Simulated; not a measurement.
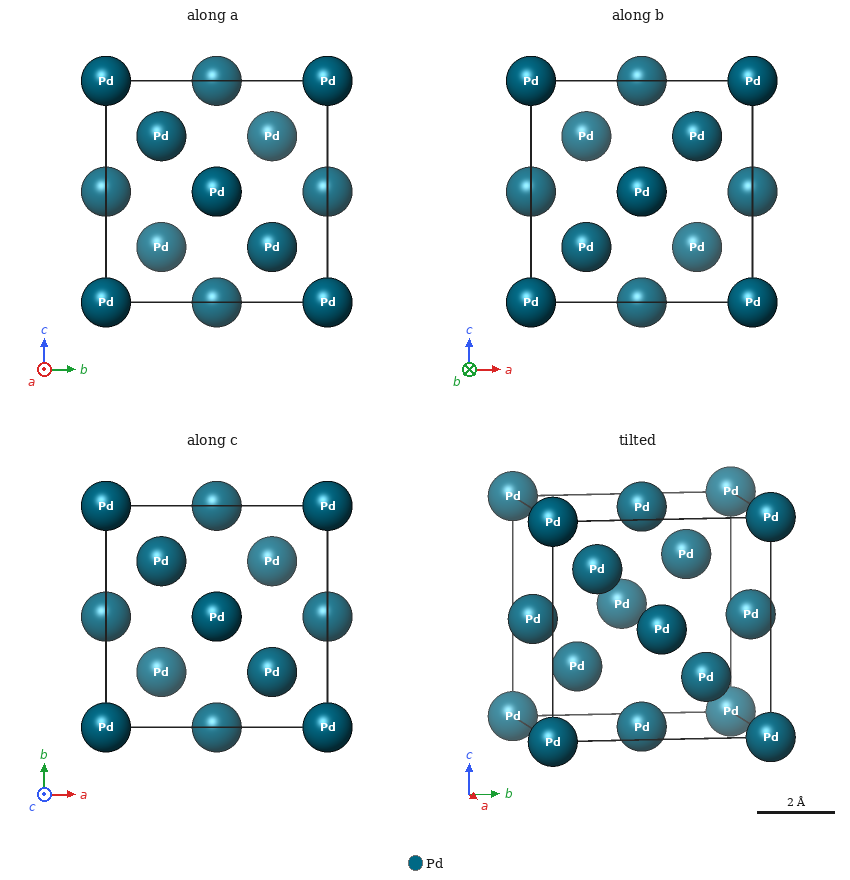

Drawn in the spheres-only manner and seen along the a axis, along the b axis, along the c axis and slightly off an axis. The lines enclose the conventional unit cell; boundary atoms appear with their images.

Lattice parameters: a = 5.7634 Å, b = 5.7634 Å, c = 5.7634 Å, α = 90.000°, β = 90.000°, γ = 90.000°.

### Express the structure as a CIF in P1 with every atom of the cell.

```cif
data_structure
_symmetry_space_group_name_H-M 'P 1'
_symmetry_Int_Tables_number 1
_cell_length_a 5.7634
_cell_length_b 5.7634
_cell_length_c 5.7634
_cell_angle_alpha 90.000
_cell_angle_beta 90.000
_cell_angle_gamma 90.000
_cell_volume 191.44
loop_
_atom_site_label
_atom_site_type_symbol
_atom_site_fract_x
_atom_site_fract_y
_atom_site_fract_z
_atom_site_occupancy
Pd1 Pd 0.7500 0.7500 0.2500 1
Pd2 Pd 0.0000 0.5000 0.5000 1
Pd3 Pd 0.7500 0.2500 0.7500 1
Pd4 Pd 0.0000 0.0000 0.0000 1
Pd5 Pd 0.2500 0.7500 0.7500 1
Pd6 Pd 0.5000 0.5000 0.0000 1
Pd7 Pd 0.2500 0.2500 0.2500 1
Pd8 Pd 0.5000 0.0000 0.5000 1
```

It goes back to a structure type filled with this element by a generator (whether the element takes this form wasn't checked). Earlier steps of the study may have refined or changed the cell and positions. The program was used for an electronic-structure calculation on it.

Cost: the PBEsol equation of state behind this (2 atoms in its input) took 1.5 s on 2 threads of Arm Neoverse V1. The host was shared, and the program was a development build.
